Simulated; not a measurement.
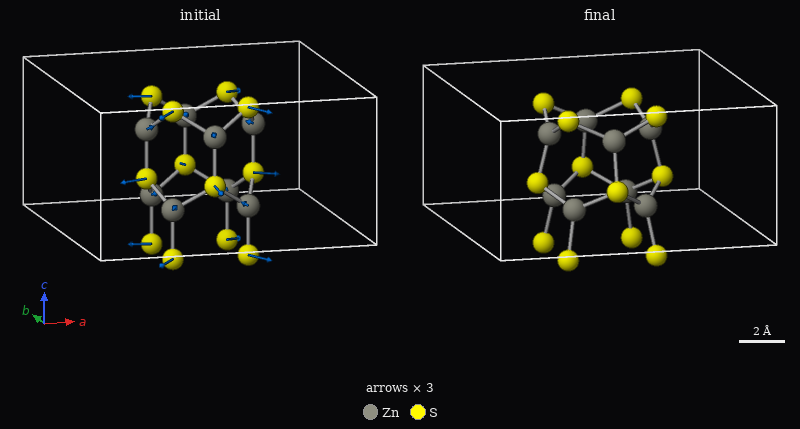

The structure of a wire of composition ZnS before (left) and after (right) a relaxation, at one scale. The blue arrows give the displacements (the part carried along by the change of the cell is left out), magnified 3 times.

A ball-and-stick model of the cell of the calculation, with the vacuum cut short, seen slightly off an axis.

Case: (4,0) tube.

These are results of DFT PBE, scalar-relativistic, plane waves, PAW, not measurements.

The input:
```yaml
crystal:
  lattice:
    - [13.4, 0.0, 0.0]
    - [0.0, 13.7, 0.0]
    - [0.0, 0.0, 6.7308990642]
  atoms:
    - { symbol: Zn, position: [0.6846238381, 0.5, 0.6666666667] }
    - { symbol: Zn, position: [0.5, 0.6805809804, 0.6666666667] }
    - { symbol: Zn, position: [0.6305487679, 0.6276900358, 0.1666666667] }
    - { symbol: Zn, position: [0.3153761619, 0.5, 0.6666666667] }
    - { symbol: Zn, position: [0.3694512321, 0.6276900358, 0.1666666667] }
    - { symbol: Zn, position: [0.5, 0.3194190196, 0.6666666667] }
    - { symbol: Zn, position: [0.3694512321, 0.3723099642, 0.1666666667] }
    - { symbol: Zn, position: [0.6305487679, 0.3723099642, 0.1666666667] }
    - { symbol: S, position: [0.6305487679, 0.6276900358, 0.8333333333] }
    - { symbol: S, position: [0.6846238381, 0.5, 0.3333333333] }
    - { symbol: S, position: [0.3694512321, 0.6276900358, 0.8333333333] }
    - { symbol: S, position: [0.5, 0.6805809804, 0.3333333333] }
    - { symbol: S, position: [0.3694512321, 0.3723099642, 0.8333333333] }
    - { symbol: S, position: [0.3153761619, 0.5, 0.3333333333] }
    - { symbol: S, position: [0.6305487679, 0.3723099642, 0.8333333333] }
    - { symbol: S, position: [0.5, 0.3194190196, 0.3333333333] }
basis:
  ecutwfc: 420
kpoints:
  mp_grid: { grid: [1, 1, 7] }
hamiltonian:
  xc: pbe
scf:
  occupations: { method: gaussian, width: 0.05 }
output:
  forces: true
  stress: true
  eigenvalues: true
  populations: true
  write_density: true
  write_potential: true
  elf: true
  volumetric_format: npy
relax:
  adjacent_minimum: "off"
  f_tol: 0.02
  max_steps: 45
  cell: { fix: [a, b, alpha, beta, gamma], stress_tol: 0.03 }
```

Run as
```bash
dft run input.yaml --threads 4 --pin off --max-ram 11264MiB --backend cpu --events-out ev --progress --plain --runs-dir out
```

> What changed between the two?

The largest moves relative to the structure's centre, 0.42 Å, are those of 8 atoms (S9, S10, S11, S12 and others). By element the largest moves are S 0.42 Å, Zn 0.14 Å. Along the periodic axis the drawn cell goes c 6.731 → 6.347 Å (−5.7 %). Near-neighbour distances that change, for instance: Zn1–S15 2.201 → 2.278 Å, Zn1–S10 2.244 → 2.282 Å. Bond angles that change, for instance: S10–Zn8–S16 105.3° → 127.7°, Zn1–S10–Zn3 120.6° → 106.1°, Zn3–S10–Zn8 105.3° → 93.2°. The energy falls by 3.382 eV per cell of the calculation in 4 accepted moves (5 points after the start). Largest force component: 1.7 eV/Å at the start, 0.011 eV/Å at the end. The SCF was repeated once at an unchanged geometry on a basis and grid sized afresh for the cell, which shifted the energy by 6.6 meV per cell of the calculation at most.

A run of the PBE cell relaxation behind this (16 atoms in its input) took 44 s on 4 threads of AMD EPYC 9R45 (Zen 5), with a peak memory of 2.2 GiB. The host was shared, so the time is rough. The program was a development build.
